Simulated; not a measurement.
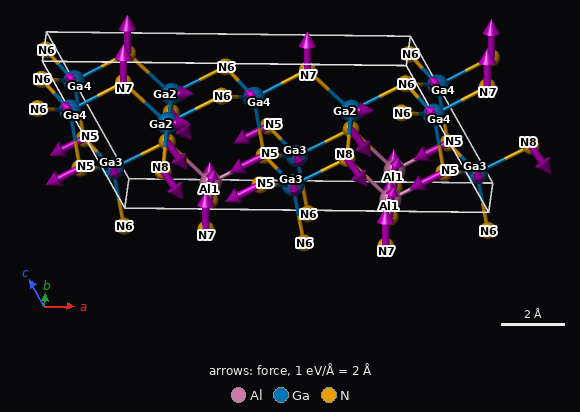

Starting geometry of crystalline AlGa3N4 (built on the MgZn3O4-8 type type) with the computed forces as purple arrows. A ball-and-stick model of the conventional cell (2 times the calculation's cell), seen from a free direction. Lengths and directions refer to the drawn axes.

Theory: DFT, PBEsol, plane waves, PAW.

Input
```yaml
crystal:
  lattice:
    - [5.78268518, -1.59543724, 0.0]
    - [5.78268518, 1.59543724, 0.0]
    - [-2.61901025, 0.0, 4.84311293]
  atoms:
    - { symbol: Al, position: [0.25131619, 0.25131619, 0.91995415] }
    - { symbol: Ga, position: [0.75063095, 0.75063095, 0.41572154] }
    - { symbol: Ga, position: [0.49926681, 0.49926681, 0.830192] }
    - { symbol: Ga, position: [0.99983608, 0.99983608, 0.33513509] }
    - { symbol: "N", position: [0.06136172, 0.06136172, 0.72887431] }
    - { symbol: "N", position: [0.55849377, 0.55849377, 0.22510758] }
    - { symbol: "N", position: [0.8087079, 0.8087079, 0.14001681] }
    - { symbol: "N", position: [0.30834559, 0.30834559, 0.64291554] }
kpoints:
  mp_grid: { grid: [8, 8, 4] }
hamiltonian:
  xc: pbesol
scf:
  occupations: { method: fermi_dirac, width: 0.03 }
relax:
  f_tol: 0.01
  cell: {}
  max_steps: 120
```

Launched with:
```bash
dft run input.yaml --threads 4 --pin off --max-ram 4608MiB --backend cpu --events-out ev --progress --plain --runs-dir out
```

**What follows when this structure is relaxed?**

It isn't relaxed: the largest force vector, on N7, is 0.64 eV/Å. The final displacements follow the starting forces only in part (cosine between the two patterns 0.84). Over 5 accepted moves (7 points after the start) the energy falls by 46.2 meV per cell of the calculation. Largest force component: 0.64 eV/Å at the start, 0.00045 eV/Å at the end. Pressure: −0.35 GPa at the start and 0.00 GPa at the end. At 2 points the geometry stayed and the basis and grid were re-selected for the new cell (energy shift of 0.3 meV per cell of the calculation at most each time). The largest move relative to the cell is that of N5, 0.033 Å along [−2 0 −1]. By element the largest moves are N 0.033 Å, Ga 0.022 Å, Al 0.019 Å. Cell: a 11.565 → 11.654 Å (+0.8 %), b 3.191 → 3.165 Å (−0.8 %), c 5.506 → 5.478 Å (−0.5 %), β 118.4° → 118.0°. Volume −0.2 %. Near-neighbour distances that change, for instance: Al1–N8 1.928 → 1.898 Å, Al1–N5 1.932 → 1.905 Å, Ga2–N7 1.930 → 1.955 Å, Al1–N7 1.921 → 1.905 Å. Among the angles between lasting bonds that change: N5–Ga4–N7 109.6° → 111.8°, Al1–N8–Ga3 108.1° → 110.2°. The space group stays Cm (No. 8). Cost: 41 s on 4 threads of Arm Neoverse V1 (shared host), peak memory 0.55 GiB.
